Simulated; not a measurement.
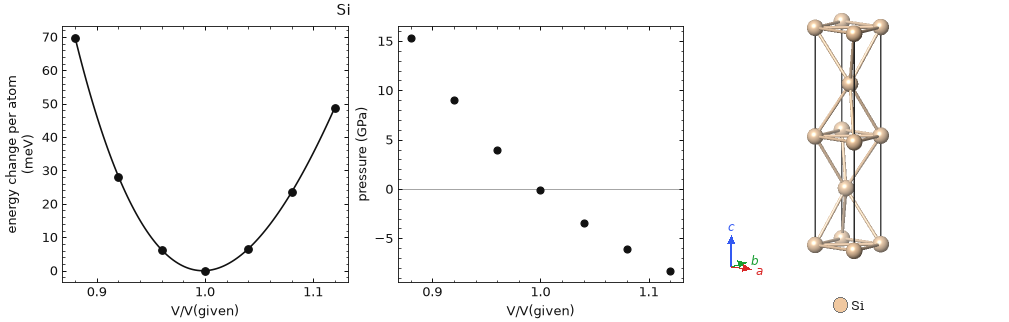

The figure shows the energy change per atom and pressure against V/V(given) for Si, space group P6_3/mmc (No. 194). The conventional cell is drawn beside the plot.

The given structure:
```
CELL_PARAMETERS angstrom
2.68367 0.00000 0.00000
-1.34183 2.32412 0.00000
0.00000 0.00000 8.90421
ATOMIC_POSITIONS crystal
Si 0.00000 0.00000 0.00000
Si 0.00000 0.00000 0.50000
Si 0.33333 0.66667 0.25000
Si 0.66667 0.33333 0.75000
```

Method: plane-wave DFT, scalar-relativistic PAW made under PBE with cores redone for the functional, no dispersion; the given relaxed cell is scaled uniformly, energy at zero smearing counts from the unscaled cell, pressure at the given Fermi-Dirac smearing is positive in compression. Level: LDA, no spin polarisation.

- wave cutoff: 420 eV
- smearing width: 0.1 eV
- k mesh: 15×15×4

V(given) is 13.88 Å³/atom.

### Give the fitted equation-of-state parameters.

A third-order Birch–Murnaghan fit gives V0 = 13.86 Å³/atom, B0 = 92.6 GPa and B′ = 4.2.

### How does the pressure vary with V/V(given)?

It falls from 15.34 GPa at V/V(given) 0.88 to −8.29 GPa at 1.12, and changes sign near 1.00.

Time and hardware: 7 timed runs behind this (inputs of 4 atoms) needed 2.1 to 3 s of wall time each (median 2.5 s), on 2 threads of Arm Neoverse V1. The hosts were shared, and the program was a development build.
